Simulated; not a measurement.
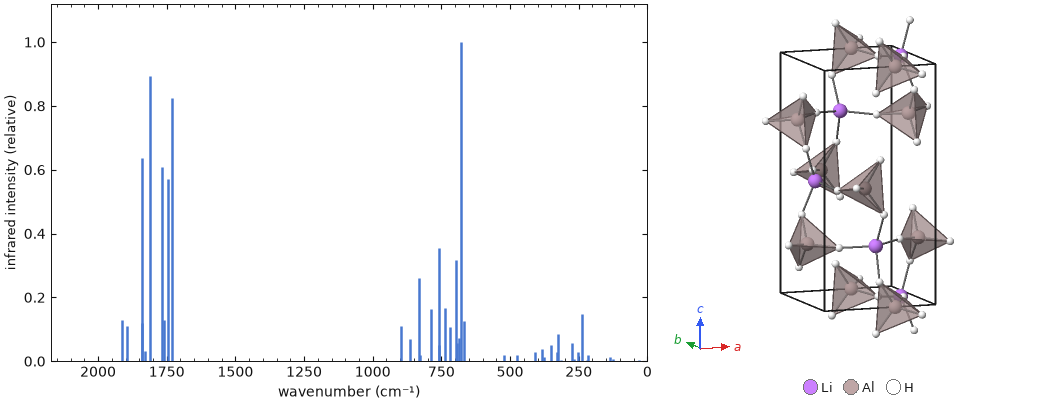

The plot gives the computed infrared spectrum of the zone-centre phonons for LiAlH₄, space group P222_1 (No. 17) (cell built by us, not taken from a database). The spectrum is scaled to its strongest line. These are zero-field (TO) frequencies; inactive modes don't show. Modes with imaginary frequency are left out of the spectrum. The conventional cell is drawn beside the plot.

The given structure:
```cif
data_structure
_symmetry_space_group_name_H-M 'P 1'
_symmetry_Int_Tables_number 1
_cell_length_a 5.8366
_cell_length_b 6.0933
_cell_length_c 11.9762
_cell_angle_alpha 90.000
_cell_angle_beta 90.000
_cell_angle_gamma 90.000
_cell_volume 425.92
loop_
_atom_site_label
_atom_site_type_symbol
_atom_site_fract_x
_atom_site_fract_y
_atom_site_fract_z
_atom_site_occupancy
Li1 Li 0.50000 0.90494 0.75000 1
Li2 Li 0.88485 0.50000 0.00000 1
Li3 Li 0.11515 0.50000 0.50000 1
Li4 Li 0.50000 0.09506 0.25000 1
Al1 Al 0.63718 0.00000 0.00000 1
Al2 Al 0.00000 0.60959 0.75000 1
Al3 Al 0.00000 0.39041 0.25000 1
Al4 Al 0.36282 0.00000 0.50000 1
H1 H 0.47980 0.04093 0.88933 1
H2 H 0.01273 0.54927 0.35896 1
H3 H 0.52020 0.04093 0.61067 1
H4 H 0.22746 0.76069 0.76152 1
H5 H 0.77254 0.23931 0.26152 1
H6 H 0.77254 0.76069 0.73848 1
H7 H 0.22746 0.23931 0.23848 1
H8 H 0.79547 0.21483 0.02066 1
H9 H 0.20453 0.78517 0.52066 1
H10 H 0.79547 0.78517 0.97934 1
H11 H 0.20453 0.21483 0.47934 1
H12 H 0.47980 0.95907 0.11067 1
H13 H 0.98727 0.54927 0.14104 1
H14 H 0.98727 0.45073 0.85896 1
H15 H 0.52020 0.95907 0.38933 1
H16 H 0.01273 0.45073 0.64104 1
```

Calculation: infrared-active and silent optical phonons at the zone centre of an insulator with atoms at rest in the given cell, intensity summed over the level, zero macroscopic field, imaginary frequencies are negative; PAW. Level: PBE, no spin polarisation.

wave cutoff 420 eV; k mesh 4×4×2; occupations fixed; pressure 0 GPa.

> Which are the strongest infrared lines?

The strongest infrared line is at 678.3 cm⁻¹, followed by 1810.3 (89 % of it), 1729.2 (83 % of it) and 1840.2 (64 % of it).

Time and hardware: the PBE phonon run behind this took 19 min (wall time) on one thread of Arm Neoverse V1, with a peak memory of 1.6 GiB. The command was `dft run input.yaml --threads 1 --pin off --max-ram 2560MiB --backend cpu --events-out ev --progress --plain --runs-dir out`. The host was shared with other jobs. The program was a development build.
